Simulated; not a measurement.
# CsI: what the fields show

The calculation's input:

```
crystal:
  lattice:
    - [7.6737378799, 0.0, 0.0]
    - [0.0, 7.6737378799, 0.0]
    - [0.0, 0.0, 7.6737378799]
  atoms:
    - { symbol: Cs, position: [0.7500876909, 0.7499123091, 0.2500876909] }
    - { symbol: Cs, position: [0.7499123091, 0.2500876909, 0.7500876909] }
    - { symbol: Cs, position: [0.2500876909, 0.7500876909, 0.7499123091] }
    - { symbol: Cs, position: [0.2499123091, 0.2499123091, 0.2499123091] }
    - { symbol: I, position: [0.2499146579, 0.2500853421, 0.7499146579] }
    - { symbol: I, position: [0.2500853421, 0.7499146579, 0.2499146579] }
    - { symbol: I, position: [0.7499146579, 0.2499146579, 0.2500853421] }
    - { symbol: I, position: [0.7500853421, 0.7500853421, 0.7500853421] }
kpoints:
  mp_grid: { grid: [4, 4, 4] }
  band_path:
    path:
      - [0.0, 0.0, 0.0]
      - [0.0, 0.5, 0.0]
      - [0.5, 0.5, 0.0]
      - [0.5, 0.5, 0.5]
      - [0.5, 0.0, 0.0]
    npoints: 1
hamiltonian:
  xc: r2scan
  dispersion: rvv10
scf:
  occupations: { method: fermi_dirac, width: 0.03 }
  n_extra_bands: 6
output:
  forces: true
  stress: true
  eigenvalues: true
  write_density: true
  write_potential: true
  elf: true
  volumetric_format: npy
```

Command:

```sh
dft run input.yaml --threads 4 --pin off --max-ram 4608MiB --backend cpu --events-out ev --progress --plain --runs-dir out
```

Below, planes, directions and counts refer to the conventional cell (a = 7.67 Å, b = 7.67 Å, c = 7.67 Å, α = 90.00°, β = 90.00°, γ = 90.00°).

Space group Fm-3m; a structure from a database of computed crystals, not necessarily the ambient phase; started from the FeSi-198 prototype, which need not be the ambient phase.

Level of theory: DFT, r2SCAN+rVV10, plane waves, PAW.

The density is the valence pseudo-density of a PAW calculation; it isn't the true density close to the nuclei.

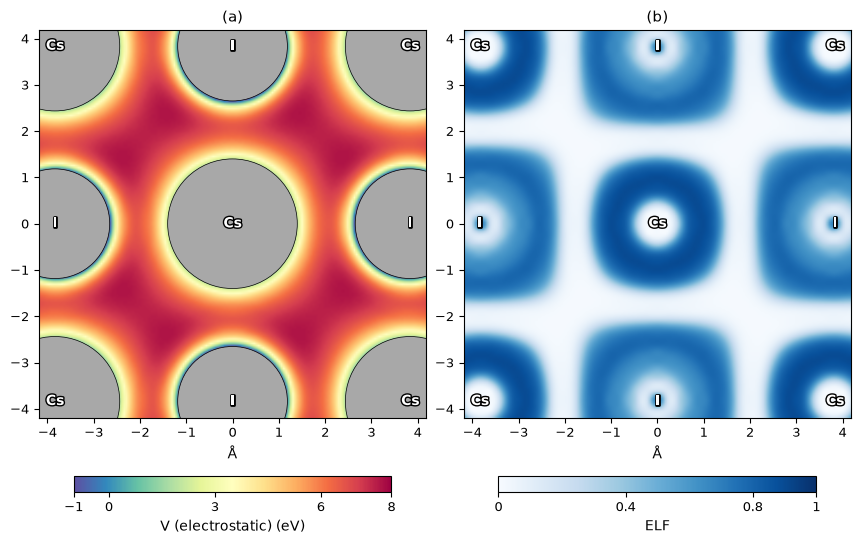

Figure 1. (a) electrostatic potential energy of an electron; (b) ELF on the (001) plane of the conventional cell. Grey discs cover the atomic cores in the potential map.

**What do the fields say about this system?**

- The plane passes through Cs and I nuclei.
- Cs–I (3.84 Å): the ELF peaks at about 0.80 in the valence shell of I, 1.3 Å from its nucleus, and drops to about 0.05 between the two atoms (a largely ionic contact).
- The features right at Cs lie inside the PAW spheres, where the map follows smoothed inner orbitals and isn't to be read closely.
- Outside the cores the potential energy rises away from the atoms and is highest about 2.0 Å from the nearest atoms; its zero is arbitrary.

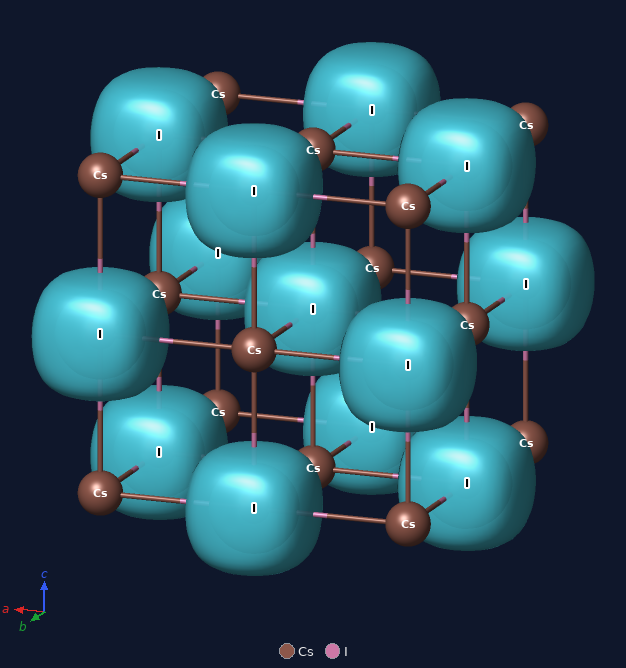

Figure 2. Isosurface of the electron localisation function at 0.7 (cyan), seen at an oblique angle. Core shells and regions of very low density are left out. Sticks mark near contacts.

**What do the ELF domains correspond to?**

The ELF exceeds this value in four regions wrapped around I (the valence shell of each), counted in one cell of 8 atoms. Regions shared between cells count once.

**Metal or insulator at this level of theory?**

It is gapped, with a Kohn–Sham gap of 4.4 eV on the k-point mesh, an upper bound to the gap of this method.

Cost: the r2SCAN+rVV10 single point behind this (8 atoms in its input) took 32 s on 4 threads of Arm Neoverse V1, with a peak memory of 1.9 GiB. The host was shared, so the time is rough. The program was a development build.
